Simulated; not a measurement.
## Single-point calculation of PbI₂

System: PbI₂ (slab, 6 atoms in the cell).
Method: DFT, LDA, plane waves, PAW.

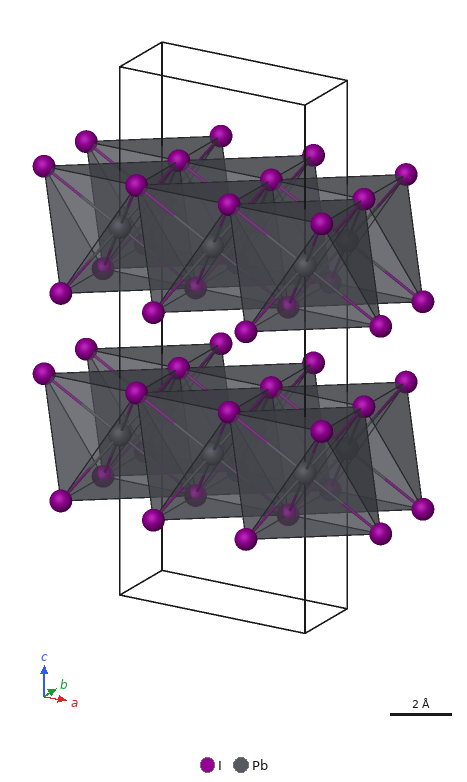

**Figure 1.** The structure (polyhedral view of the 2 × 1 repeat of the cell, with the vacuum cut short, seen slightly off an axis; polyhedra are completed across the faces of the cell).

What the run reported:

- outcome: refused by the program
- hardware: 2 threads of Arm Neoverse V1, 24 GiB of memory available, shared host

What went wrong:

This input holds a deliberate fault: an unknown element (`crystal.atoms[0].symbol`). The program refused the input: “YAML parse error: error: line 7 column 17: `Xx` is not an element symbol (H … Og, case-exact) --> <input>:7:17 | 5 | - [0.0, 0.0, 25.7635250558] 6 | atoms: 7 | - { symbol: Xx, position: [0.6666666667, 0.3333333333, 0.2911092323] } | ^ `Xx` is not an element symbol (H … Og, case-exact) 8 | - { symbol: Pb, position: …”

Input file:
```yaml
crystal:
  lattice:
    - [4.5526101398, 0.0, 0.0]
    - [-2.2763050699, 3.9426760346, 0.0]
    - [0.0, 0.0, 25.7635250558]
  atoms:
    - { symbol: Xx, position: [0.6666666667, 0.3333333333, 0.2911092323] }
    - { symbol: Pb, position: [0.0, 0.0, 0.3645473166] }
    - { symbol: I, position: [0.3333333333, 0.6666666667, 0.4379854009] }
    - { symbol: I, position: [0.6666666667, 0.3333333333, 0.5620145991] }
    - { symbol: Pb, position: [0.0, 0.0, 0.6354526834] }
    - { symbol: I, position: [0.3333333333, 0.6666666667, 0.7088907677] }
basis:
  ecutwfc: 420
kpoints:
  mp_grid: { grid: [6, 6, 1] }
hamiltonian:
  xc: lda
scf:
  occupations: { method: gaussian, width: 0.05 }
  max_iter: 50
output:
  forces: true
  eigenvalues: true
  stress: true
efield:
  axis: 3
  dipole_correction: true
  ramp_width: 0.04
```

Launched with:
```bash
dft run input.yaml --threads 2 --pin off --max-ram 5632MiB --backend cpu --events-out ev --progress --plain --runs-dir out
```

What the program printed:
```
Error: YAML parse error: error: line 7 column 17: `Xx` is not an element symbol (H … Og, case-exact)
 --> <input>:7:17
  |
5 |     - [0.0, 0.0, 25.7635250558]
6 |   atoms:
7 |     - { symbol: Xx, position: [0.6666666667, 0.3333333333, 0.2911092323] }
  |                 ^ `Xx` is not an element symbol (H … Og, case-exact)
8 |     - { symbol: Pb, position: [0.0, 0.0, 0.3645473166] }
9 |     - { symbol: I, position: [0.3333333333, 0.6666666667, 0.4379854009] }
  |
```

Time and hardware: the run behind this (6 atoms in its input) lasted 0.02 s of wall time on 2 threads of Arm Neoverse V1. The machine was shared, so the time is rough. The program was a development build.
